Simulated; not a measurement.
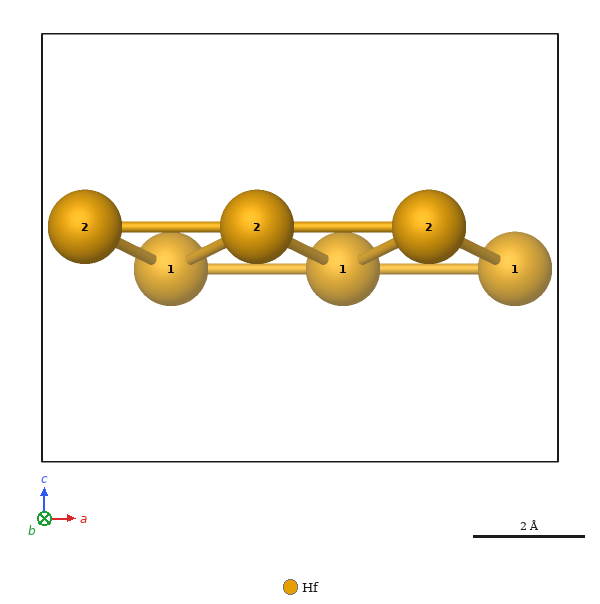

*The input geometry (ball-and-stick view of the 3 × 1 repeat of the cell, with the vacuum cut short, along the b axis; atoms are numbered from 1 in the order of the input).*

Near neighbours in the crystal (not all of them lie inside the picture): Hf has 6 Hf at 3.02 to 3.12 Å.

Geometry relaxation, with input and output: Hf

System: Hf (slab, 2 atoms in the cell).
Method: DFT, LDA, all-electron LAPW, scalar-relativistic, no spin polarisation.

It belongs to a series of runs on one base structure; here: atoms relaxed, LAPW. Figures and captions count atoms from 1; the log counts them from 0 in places.

## Log
```
The last accepted step is kept in [file] (removed where the run ends without a failure and the disk answers)
LAPW: plane waves up to 8.144 Å⁻¹, error target 1.0e-3 eV per atom; small_component_spin mean_spin; Hf in spheres of 1.465 Å, 36 of its electrons in bands, Dirac shells [] (how accurate: hamiltonian.pseudopotentials.lapw.basis_error, Limitations)
Engine: dft, aarch64-unknown-linux-gnu
Pseudopotentials: kind: all_electron
Pseudopotential: Hf, LAPW, valence charge 36, lapw/all_electron/scalar/gaussian/Hf, Koelling and Harmon's equation, gaussian nucleus
Functional definition: SPW92
  exchange = slater_x
  correlation = pw_c
Crystal: 2 atoms, lattice volume = 260.496 Å³
Basis set: ecut = 252.72185061652314 eV, 2371 PW (Γ), exchange–correlation at level 2
Bands: 44, of which v1, the nominal top of the filled ones, is band 36 counted from 1 (35 counted from 0)
Symmetry: 4 space group operations
k-points: 35 of 96
Non-local potential: Hf, projectors of the file, none
Initial density: superposition of atomic densities (neutral atoms: chi_scale 0, normalization atom)
Initial wavefunctions: plane waves of lowest kinetic energy (no species holds an atomic orbital)
Functional: x = slater, c = lda
iter 1 solved again at ethr=5.24e-3 eV; its pass at ethr=1.00e-1 eV (dr2=3.77e0 eV) is discarded
SCF iter   1: F=—  HF=-820008.322720 eV  |F-HF|=—  |Δ(HF+E_count)|=         —  Δρ=2.09e-2  dr2=3.78e0  ethr=5.24e-3  p=0.000 e·Å  D=1.44e-15 V/Å  ΔV_dip=-0.00 eV  dr2_dipole=7.29e-28  V_vac-E_F(+/−)=6.04/6.04 eV  ⟨swp⟩=2.0  Hψ=9611  notcnv=0
efield: sawtooth ramp at fractional position 0.9500 (placed from the atoms, in the widest stretch of the axis that holds none; the zero of the levels goes with the place), width 0.1000; the density the first Hamiltonian is built on has a dipole p = 0.000 e·Å; the dipole correction subtracts the counter field D = 2.02e-15 V/Å, which shifts the + side's vacuum level by -0.00 eV against the − side's; the planar-averaged density in the ramp window peaks in size at 9.4e-7 e/Å³
preconditioner: auto → LDOS  [metal: Δε(μ)=0.035 eV  Ē_g=12.020 eV  σ=0.050 eV  W_gap=0.17  n_scr=38 (ndim 8)  ℏωp=13.8 eV  f_vac=0.720  D(μ)=4.19/eV (n_scr^D=22)  β→1.0]
SCF iter   2: F=—  HF=-820007.623197 eV  |F-HF|=—  |Δ(HF+E_count)|=   7.00e-1  Δρ=1.50e-2  dr2=1.03e0  ethr=5.24e-3  p=0.000 e·Å  D=1.54e-10 V/Å  ΔV_dip=-0.00 eV  dr2_dipole=1.24e-17  V_vac-E_F(+/−)=4.57/4.57 eV  ⟨swp⟩=3.0  Hψ=5244  notcnv=0
iter 3 solved again at ethr=7.19e-5 eV; its pass at ethr=1.44e-3 eV (dr2=5.18e-2 eV) is discarded
SCF iter   3: F=—  HF=-820007.298839 eV  |F-HF|=—  |Δ(HF+E_count)|=   3.24e-1  Δρ=2.78e-3  dr2=5.18e-2  ethr=7.19e-5  p=0.000 e·Å  D=5.76e-7 V/Å  ΔV_dip=-0.00 eV  dr2_dipole=2.84e-11  V_vac-E_F(+/−)=4.76/4.76 eV  ⟨swp⟩=2.0  Hψ=7905  notcnv=0
SCF iter   4: F=—  HF=-820007.262076 eV  |F-HF|=—  |Δ(HF+E_count)|=         —  Δρ=1.43e-3  dr2=1.92e-2  ethr=7.19e-5  p=0.000 e·Å  D=2.95e-7 V/Å  ΔV_dip=-0.00 eV  dr2_dipole=8.65e-13  V_vac-E_F(+/−)=4.68/4.68 eV  ⟨swp⟩=2.0  Hψ=4776  notcnv=0
the basis was enlarged: its passes take 450.9 KiB over the memory plan, 1 of 1 planned eigensolver slots
SCF iter   5: F=—  HF=-820007.245602 eV  |F-HF|=—  |Δ(HF+E_count)|=   1.65e-2  Δρ=7.39e-4  dr2=2.74e-3  ethr=2.67e-5  p=0.000 e·Å  D=4.77e-7 V/Å  ΔV_dip=-0.00 eV  dr2_dipole=5.59e-12  V_vac-E_F(+/−)=4.53/4.53 eV  ⟨swp⟩=2.8  Hψ=4672  notcnv=0
SCF iter   6: F=—  HF=-820007.244192 eV  |F-HF|=—  |Δ(HF+E_count)|=   1.41e-3  Δρ=2.26e-4  dr2=2.49e-4  ethr=3.81e-6  p=0.000 e·Å  D=1.83e-7 V/Å  ΔV_dip=-0.00 eV  dr2_dipole=4.19e-13  V_vac-E_F(+/−)=4.47/4.47 eV  ⟨swp⟩=3.0  Hψ=4747  notcnv=0
SCF iter   7: F=—  HF=-820007.244213 eV  |F-HF|=—  |Δ(HF+E_count)|=   2.11e-5  Δρ=6.66e-5  dr2=2.60e-5  ethr=3.46e-7  p=0.000 e·Å  D=1.41e-7 V/Å  ΔV_dip=-0.00 eV  dr2_dipole=1.00e-12  V_vac-E_F(+/−)=4.44/4.44 eV  ⟨swp⟩=3.0  Hψ=4755  notcnv=0
iter 8 did not close the SCF: its close was put off until two iterations running show no level that it waits for move by more than its bar (scf_convergence_deferred on its scf_iter line)
SCF iter   8: F=-820007.244220 eV  HF=-820007.244220 eV  |F-HF|=5.10e-7  |Δ(HF+E_count)|=   6.91e-6  Δρ=1.61e-5  dr2=1.55e-6  ethr=3.61e-8  p=-0.000 e·Å  D=-7.61e-9 V/Å  ΔV_dip=0.00 eV  dr2_dipole=4.05e-13  V_vac-E_F(+/−)=4.44/4.44 eV  ⟨swp⟩=3.0  Hψ=4783  notcnv=0
SCF iter   9: F=-820007.244220 eV  HF=-820007.244220 eV  |F-HF|=7.82e-8  |Δ(HF+E_count)|=   8.18e-7  Δρ=3.80e-6  dr2=3.64e-8  ethr=2.15e-9  p=0.000 e·Å  D=5.25e-8 V/Å  ΔV_dip=-0.00 eV  dr2_dipole=8.02e-13  V_vac-E_F(+/−)=4.43/4.43 eV  ⟨swp⟩=3.0  Hψ=4783  notcnv=0
SCF 1 converged in 9 iterations: F = -820007.244220 eV  dr2 = 3.64e-8
relax step   1: F+E_penalty+E_count = -820007.24422043 eV  Δ(F+E_penalty+E_count) = +0.000e0 eV  max|allowed force component| = 4.070e-3 eV/Å  Δτ_max = 0.0000 Å  (9 SCF iters, dr2 threshold 2.50e-6 eV, accepted)
Initial density: handed on by an earlier stage of this run
Initial wavefunctions: those handed on with the density
iter 1 solved again at ethr=5.10e-11 eV; its pass at ethr=1.00e-1 eV (dr2=3.67e-8 eV) is discarded
SCF iter   1: F=—  HF=-820007.244220 eV  |F-HF|=—  |Δ(HF+E_count)|=         —  Δρ=3.72e-6  dr2=3.66e-8  ethr=5.10e-11  p=0.000 e·Å  D=5.25e-8 V/Å  ΔV_dip=-0.00 eV  dr2_dipole=8.02e-13  V_vac-E_F(+/−)=4.43/4.43 eV  ⟨swp⟩=2.0  Hψ=6469  notcnv=0
efield: sawtooth ramp at fractional position 0.9500 (handed on by an earlier solve), width 0.1000; the density the first Hamiltonian is built on has a dipole p = 0.000 e·Å; the dipole correction subtracts the counter field D = 5.25e-8 V/Å, which shifts the + side's vacuum level by -0.00 eV against the − side's; the planar-averaged density in the ramp window peaks in size at 4.8e-7 e/Å³
preconditioner: auto → LDOS  [metal: Δε(μ)=0.073 eV  Ē_g=12.160 eV  σ=0.050 eV  W_gap=0.32  n_scr=38 (ndim 8)  ℏωp=13.8 eV  f_vac=0.732  D(μ)=3.61/eV (n_scr^D=18)  β→1.0]
iter 2 solved again at ethr=4.22e-12 eV; its pass at ethr=5.09e-11 eV (dr2=3.04e-9 eV) is discarded
SCF iter   2: F=-820007.244220 eV  HF=-820007.244220 eV  |F-HF|=8.03e-9  |Δ(HF+E_count)|=   9.73e-8  Δρ=9.26e-7  dr2=3.04e-9  ethr=4.22e-12  p=-0.000 e·Å  D=-6.51e-8 V/Å  ΔV_dip=0.00 eV  dr2_dipole=1.67e-12  V_vac-E_F(+/−)=4.43/4.43 eV  ⟨swp⟩=2.0  Hψ=7927  notcnv=0
SCF 2 converged in 2 iterations: F = -820007.244220 eV  dr2 = 3.04e-9
relax step   2: F+E_penalty+E_count = -820007.24422044 eV  Δ(F+E_penalty+E_count) = -1.129e-8 eV  max|allowed force component| = 4.028e-3 eV/Å  Δτ_max = 0.0000 Å  (2 SCF iters, accepted)
```

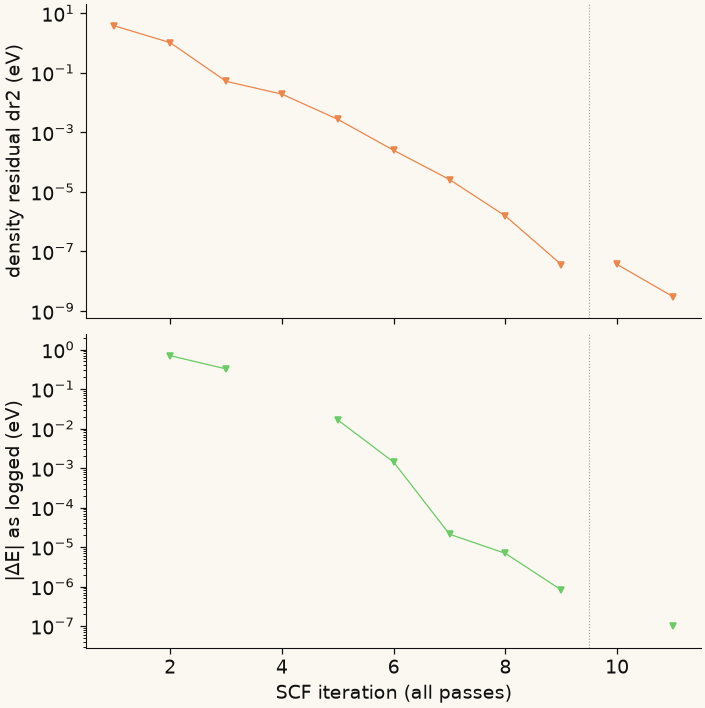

*Convergence of the self-consistent field: density residual dr2 and size of the energy change against the SCF iteration. The dotted lines part the SCF passes of the relaxation: geometry steps, rejected trials and re-solves on a re-selected basis.*

The passes take 9 and 2 iterations.

```
SCF converged after 2 iterations
Free energy (F): -820007.244220 eV
Harris-Foulkes:  -820007.244220 eV  (|F-HF|=8.03e-9)
Internal energy: -820007.211890 eV  (E = F + TS)
E sigma→0 (E₀):  -820007.228055 eV
Entropy (-TS):   -0.032330 eV (-16.165 meV/atom)
Fermi energy:    -0.165326 eV
Dipole field:    D = -0.000000 V/Å  (p = -0.000000 e·Å, saw-weighted, corrected)
Work function:   Φ+ = 4.4324 eV   Φ− = 4.4324 eV
Levels:          The Fermi level and band energies are counted from a zero that moves with the ramp; work functions are not
--- Per-component energies (eV) ---
  E_band       = -5002.902708
  E_kinetic    = 912158.293511
  E_xc         = -16332.024037
  E_efield     = 0.000000  (sawtooth field / dipole correction)
  E_electrostatic = -1715833.481364  (all electrons and nuclei)
  E_smearing   = -0.032330  (= −TS)
  E_closure    = 0.000000  (closes the sum)
  E_atoms      = -819995.551915  (free atoms, spherical and without spin; not in F)
  Σ components = -820007.244220   (vs F -820007.244220, Δ=0.00e0)
  Basis errors (estimates in eV, not in F): energy 4.6e-4 per atom: plane waves 4.1e-4 (2.5e-4 summed), levels above the bands 4.0e-37, relativity 9.1e-9, radial functions 4.6e-5, core shells 1.3e-6; eigenvalues (radial functions only) 3.9e-7; not estimated: angular momenta, meshes, grids; target (lapw.basis_error) 1.0e-3; muffin-tin radii Hf 1.465 Å
--- Forces (eV/Å), atoms counted from 1 ---
  atom   1  Hf     0.00000000     0.00000000     0.00402828
  atom   2  Hf    -0.00000000     0.00000000    -0.00402811
  max |Σ_I F_I| component: 1.70e-7 eV/Å
--- Stress (GPa, compression-positive) ---
       -3.685594       0.000000      -0.000000
        0.000000      -3.707944       0.000000
       -0.000000       0.000000      -0.001291
  P = ⅓ Tr σ = -2.4649 GPa (-24.649 kbar)
--- Band table (eV; the first three rows and the last of 35) ---
  k-point 0: bands = ["-201.4016", "-201.4016", "-201.3823", "-201.3823", "-201.3662", "-201.3662", "-201.3657", "-201.3657", "-201.3587", "-201.3587", "-62.2889", "-62.2151", "-31.2355", "-31.0446", "-30.9987", "-30.7175", "-30.4773", "-30.4230", "-12.3274", "-12.3235", "-12.2980", "-12.2932", "-12.2928", "-12.2908", "-12.2885", "-12.2724", "-12.2677", "-12.2637", "-12.2567", "-12.2532", "-12.2265", "-12.1988", "-5.3260", "-2.5515", "-0.2066", "-0.0237", "0.0770", "1.2084", "1.3407", "1.8749", "1.9543", "3.2943", "3.7331", "3.8692"]
  k-point 1: bands = ["-201.4016", "-201.4016", "-201.3823", "-201.3823", "-201.3662", "-201.3662", "-201.3657", "-201.3657", "-201.3587", "-201.3587", "-62.2861", "-62.2180", "-31.2225", "-31.0262", "-31.0061", "-30.7086", "-30.4867", "-30.4496", "-12.3283", "-12.3247", "-12.2991", "-12.2939", "-12.2932", "-12.2914", "-12.2867", "-12.2692", "-12.2670", "-12.2667", "-12.2545", "-12.2505", "-12.2285", "-12.1999", "-5.1862", "-2.5378", "-0.3389", "-0.2778", "0.4558", "1.1028", "1.4293", "1.7421", "1.7943", "3.3714", "3.7665", "3.8303"]
  k-point 2: bands = ["-201.4016", "-201.4016", "-201.3823", "-201.3823", "-201.3662", "-201.3662", "-201.3657", "-201.3657", "-201.3587", "-201.3587", "-62.2782", "-62.2260", "-31.1889", "-31.0276", "-30.9700", "-30.6830", "-30.5246", "-30.5132", "-12.3302", "-12.3273", "-12.3005", "-12.2954", "-12.2941", "-12.2932", "-12.2816", "-12.2686", "-12.2657", "-12.2624", "-12.2580", "-12.2399", "-12.2338", "-12.2033", "-4.7825", "-2.5713", "-0.5848", "-0.4293", "0.7335", "0.8380", "1.4135", "1.5226", "1.6859", "3.5261", "3.5994", "4.1045"]
  k-point 34: bands = ["-201.4016", "-201.4016", "-201.3823", "-201.3823", "-201.3662", "-201.3662", "-201.3657", "-201.3657", "-201.3587", "-201.3587", "-62.2275", "-62.2275", "-31.2624", "-31.2624", "-30.9716", "-30.9716", "-30.5945", "-30.5945", "-12.3237", "-12.3237", "-12.3048", "-12.3048", "-12.2878", "-12.2878", "-12.2661", "-12.2661", "-12.2595", "-12.2595", "-12.2560", "-12.2559", "-12.2289", "-12.2289", "-2.2435", "-2.2435", "-0.5143", "-0.5143", "1.5384", "1.5384", "1.7565", "1.7565", "2.9986", "2.9986", "4.5392", "4.5392"]
--- Relaxed structure (2 steps of the walk, 2 accepted, 0 SCFs on fresh bases) ---
  F+E_penalty+E_count = -820007.24422044 eV   max|allowed force component| = 4.028e-3 eV/Å
  atoms:
    - { symbol: Hf, position: [0.75, 0.75, 0.4774358356] }
    - { symbol: Hf, position: [0.24999999999999997, 0.24999999999999997, 0.5225641644] }
```

## Trajectory as extended XYZ (Å, eV, eV/Å), 2 frames, from step=1 to step=2
```
2
Lattice="3.1190 0.0000 0.0000 0.0000 4.9418 0.0000 0.0000 0.0000 16.9004" Properties=species:S:1:pos:R:3:forces:R:3 step=1 energy=-820007.24422
Hf    2.3393    3.7064    8.0689    0.0000   0.0000   0.0041
Hf    0.7798    1.2355    8.8315    0.0000   0.0000  -0.0041
2
Lattice="3.1190 0.0000 0.0000 0.0000 4.9418 0.0000 0.0000 0.0000 16.9004" Properties=species:S:1:pos:R:3:forces:R:3 step=2 energy=-820007.24422
Hf    2.3393    3.7064    8.0689    0.0000   0.0000   0.0040
Hf    0.7798    1.2355    8.8315    0.0000   0.0000  -0.0040
```

This output came from the following input.

## Input file
```yaml
crystal:
  lattice:
    - [3.1190139515, 0.0, 0.0]
    - [0.0, 4.9418267774, 0.0]
    - [0.0, 0.0, 16.9004]
  atoms:
    - { symbol: Hf, position: [0.75, 0.75, 0.4774358356] }
    - { symbol: Hf, position: [0.25, 0.25, 0.5225641644] }
kpoints:
  mp_grid: { grid: [12, 8, 1] }
scf:
  occupations: { method: fermi_dirac, width: 0.05 }
hamiltonian:
  xc: lda
  pseudopotentials: { kind: all_electron, lapw: { basis_error: 0.001 } }
output:
  forces: true
  stress: true
  eigenvalues: true
relax:
  f_tol: 0.01
  max_steps: 12
efield:
  axis: 3
  amplitude: 0
  dipole_correction: true
```

Launch command:
```bash
dft run input.yaml --threads 1 --pin off --max-ram 3584MiB --backend cpu --events-out ev --progress --plain --runs-dir out
```

## Summary

| quantity | value |
| --- | --- |
| outcome | converged |
| electrons in bands | 72 |
| free energy | −820007.2442 eV |
| Fermi energy | −0.165 eV |
| final volume | 260.50 Å³ |
| largest force (length of the vector) at the end | 0.004 eV/Å |
| hardware | 1 thread of Arm Neoverse V2, 24 GiB of memory available, shared host |
| wall time | 3.1 min |
| peak memory | 0.6 GiB |

Spin–orbit coupling is left out, which matters for Hf.
